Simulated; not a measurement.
Input file:

```
crystal:
  lattice:
    - [0.0, 3.031611968, 3.031611968]
    - [3.031611968, 0.0, 3.031611968]
    - [3.031611968, 3.031611968, 0.0]
  atoms:
    - { symbol: Th, position: [0.5, 0.5, 0.5] }
    - { symbol: As, position: [0.0, 0.0, 0.0] }
basis:
  ecutwfc: 420
  ecutrho_ratio: 4
kpoints:
  mp_grid: { grid: [6, 6, 6] }
hamiltonian:
  xc: hse06
scf:
  occupations: { method: gaussian, width: 0.05 }
output:
  forces: true
  stress: true
  eigenvalues: true
  write_density: true
  write_potential: true
  elf: true
  volumetric_format: npy
```

Run with:

```sh
dft run input.yaml --threads 4 --pin off --max-ram 8192MiB --backend cpu --events-out ev --progress --plain --runs-dir out
```

Below, planes, directions and counts refer to the conventional cell (a = 6.06 Å, b = 6.06 Å, c = 6.06 Å, α = 90.00°, β = 90.00°, γ = 90.00°).

Space group Fm-3m; started from the rocksalt prototype; changed on purpose from its base cell (volume × 1.040); computed pressure about −4 GPa in this cell; computed without spin polarisation.

All numbers below come from DFT HSE06, scalar-relativistic, plane waves, PAW.

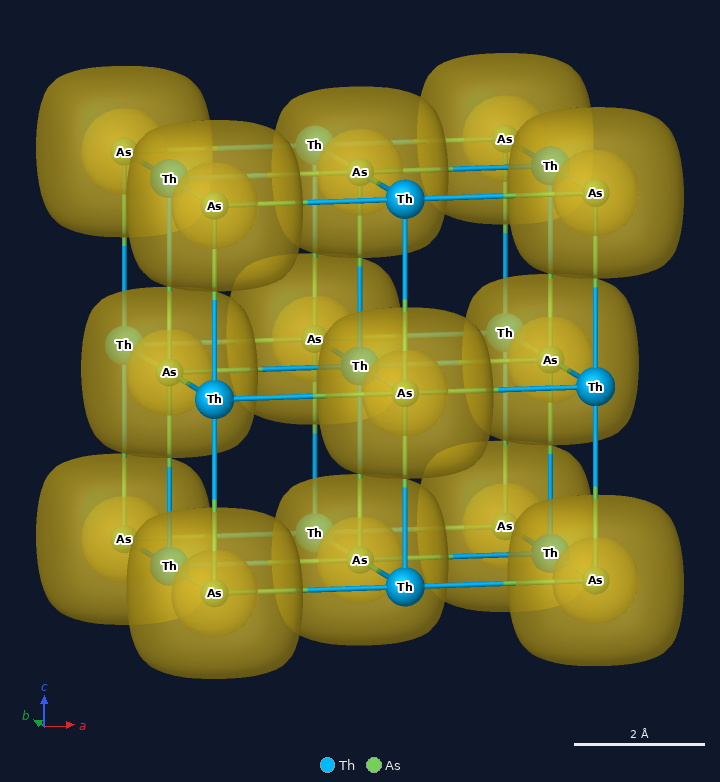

ThAs. Isosurface of the ELF at 0.55 (yellow), seen slightly off an axis. Core shells and regions of very low density are left out. Sticks mark near contacts.

### Identify the bonds, lone pairs and shells in this picture.

The surface consists of four regions wrapped around As (the valence shell of each), counted in one cell of 8 atoms. Regions shared between cells count once. Along the contacts the grid gives the following. Th–As (3.03 Å): the ELF is about 0.25 at the midpoint.

Run time: a run of the HSE06 single point behind this (2 atoms in its input) took 24 s on 4 threads of Arm Neoverse V1, with a peak memory of 1.9 GiB. The host was shared, and the program was a development build.
